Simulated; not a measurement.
## LuRh$_{2}$Si$_{2}$: molecular dynamics

- system: LuRh$_{2}$Si$_{2}$ (P1, 5 atoms in the cell)
- method: DFT, PBE, plane waves, PAW

The structure is a deliberately distorted cell.

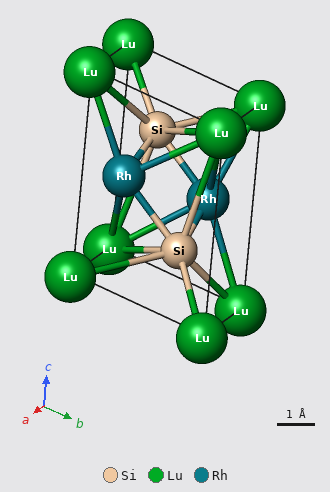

The input geometry (ball-and-stick view of the cell of the calculation, set on other vectors, seen slightly off an axis).

**Input file**
```yaml
crystal:
  lattice:
    - [0.00613, 4.005432, -0.000673]
    - [4.005449, 0.00613, 0.000368]
    - [2.005338, 2.006607, -4.912527]
  atoms:
    - { symbol: Si, position: [0.364283, 0.349562, 0.279173] }
    - { symbol: Si, position: [0.649411, 0.65502, 0.743469] }
    - { symbol: Lu, position: [0.951862, 0.993585, 0.011974] }
    - { symbol: Rh, position: [0.761125, 0.24192, 0.48242] }
    - { symbol: Rh, position: [0.226985, 0.740117, 0.5121] }
kpoints:
  mp_grid: { grid: [4, 4, 3] }
magnetization:
  spin_polarized: false
scf:
  max_iter: 50
hamiltonian:
  pseudopotentials: { kind: paw }
  xc: pbe
basis:
  ecutwfc: 420
md:
  timestep: 1.0
  n_steps: 8
  ensemble: nve
  temperature: 300.0
  initial_velocities: maxwell_boltzmann
  seed: 661178
```

Run as:
```bash
dft run input.yaml --threads 2 --pin off --max-ram 2560MiB --backend cpu --events-out ev --progress --plain --runs-dir out
```

**Log**
```
Error: YAML parse error: `scf.occupations.method` is required: fixed only where the cell keeps a band gap throughout the run, explicit beside scf.occupations.values (under evaluate: without them), else a smearing such as fermi_dirac (scf.occupations.width is optional; its entry in the input reference gives the default)
```

**Outcome**

- outcome: refused by the program
- space group of the start (tolerance 0.01 Å): P1 (1)
- hardware: 2 threads of Arm Neoverse V2, 24 GiB of memory available, shared host

**Diagnosis**

This input holds a deliberate fault: no occupation method (`scf.occupations`). The program refused the input: “YAML parse error: `scf.occupations.method` is required: fixed only where the cell keeps a band gap throughout the run, explicit beside scf.occupations.values (under evaluate: without them), else a smearing such as fermi_dirac (scf.occupations.width is optional; its entry in the input reference gives the default)”

Time and hardware: the run behind this (5 atoms in its input) lasted 0.02 s of wall time on 2 threads of Arm Neoverse V2. The machine was shared with other jobs. The program was a development build.
